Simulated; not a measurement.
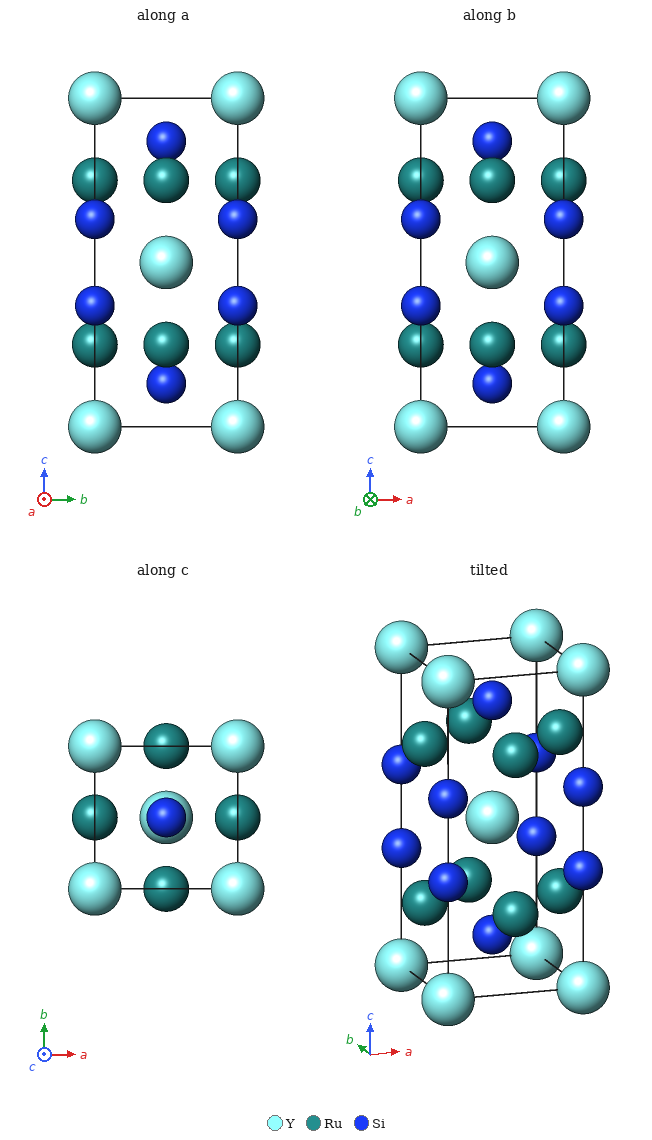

Structure drawing (spheres-only), viewed along the a axis, along the b axis, along the c axis and slightly off an axis. The conventional unit cell is drawn as a box.

Lattice parameters: a = 4.1743 Å, b = 4.1743 Å, c = 9.6023 Å, α = 90.000°, β = 90.000°, γ = 90.000°.

Give the structure in the form of a CIF with its space group and independent sites, with free fractional coordinates to two decimals.

Answer.
```cif
data_structure
_symmetry_space_group_name_H-M 'I 4/m m m'
_symmetry_Int_Tables_number 139
_cell_length_a 4.1743
_cell_length_b 4.1743
_cell_length_c 9.6023
_cell_angle_alpha 90.000
_cell_angle_beta 90.000
_cell_angle_gamma 90.000
_cell_volume 167.32
loop_
_atom_site_label
_atom_site_type_symbol
_atom_site_symmetry_multiplicity
_atom_site_Wyckoff_symbol
_atom_site_fract_x
_atom_site_fract_y
_atom_site_fract_z
_atom_site_occupancy
Y1 Y 2 a 0.00 0.00 0.00 1
Ru1 Ru 4 d 0.00 0.50 0.25 1
Si1 Si 4 e 0.00 0.00 0.37 1
```

Provenance: a structure type filled with these elements by a generator (whether the compound takes this form wasn't checked). The geometry comes from a coarse first relaxation with DFT PBE, scalar-relativistic, plane waves, PAW.

The PBE cell relaxation behind this (5 atoms in its input) took 3.5 s of wall time on 8 threads of Arm Neoverse V2, with a peak memory of 0.55 GiB. Launch command: `dft run input.yaml --threads 8 --pin off --max-ram 14336MiB --backend cpu --events-out ev --progress --plain --runs-dir out`. The host was shared, and the program was a development build.
